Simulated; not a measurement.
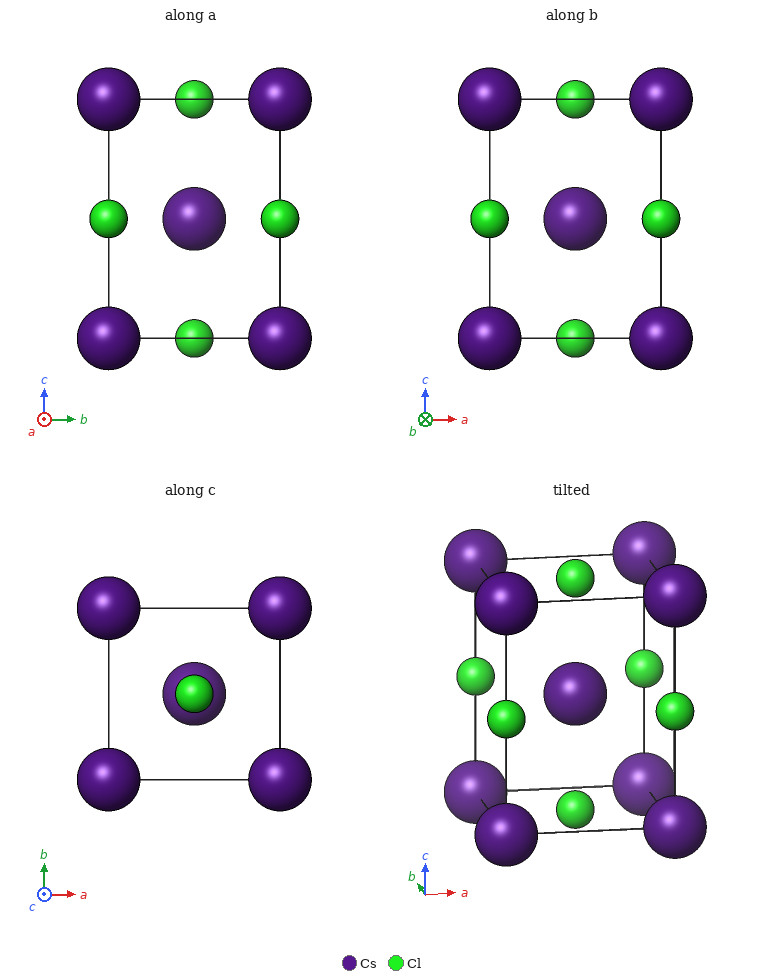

We look at a spheres-only model of the crystal along the a axis, along the b axis, along the c axis and slightly off an axis. The outline marks the conventional unit cell.

Lattice parameters: a = 4.9530 Å, b = 4.9530 Å, c = 6.9072 Å, α = 90.000°, β = 90.000°, γ = 90.000°.

Question: Convert the drawing into a CIF with its space group and independent sites.

Answer:
```cif
data_structure
_symmetry_space_group_name_H-M 'I 4/m m m'
_symmetry_Int_Tables_number 139
_cell_length_a 4.9530
_cell_length_b 4.9530
_cell_length_c 6.9072
_cell_angle_alpha 90.000
_cell_angle_beta 90.000
_cell_angle_gamma 90.000
_cell_volume 169.45
loop_
_atom_site_label
_atom_site_type_symbol
_atom_site_symmetry_multiplicity
_atom_site_Wyckoff_symbol
_atom_site_fract_x
_atom_site_fract_y
_atom_site_fract_z
_atom_site_occupancy
Cs1 Cs 2 a 0.0000 0.0000 0.0000 1
Cl1 Cl 2 b 0.0000 0.0000 0.5000 1
```

Origin of the cell: a structure type filled with these elements by a generator (whether the compound takes this form wasn't checked). The cell was then strained or its atoms displaced on purpose. A calculation with the program used it as input.

Cost: the HSE06 single point behind this (2 atoms in its input) needed 49 s on 4 threads (processor not recorded). Command: `dft run input.yaml --threads 4 --pin off --max-ram 3686MiB --backend cpu --events-out ev --progress --plain --runs-dir out`. The program was a development build.
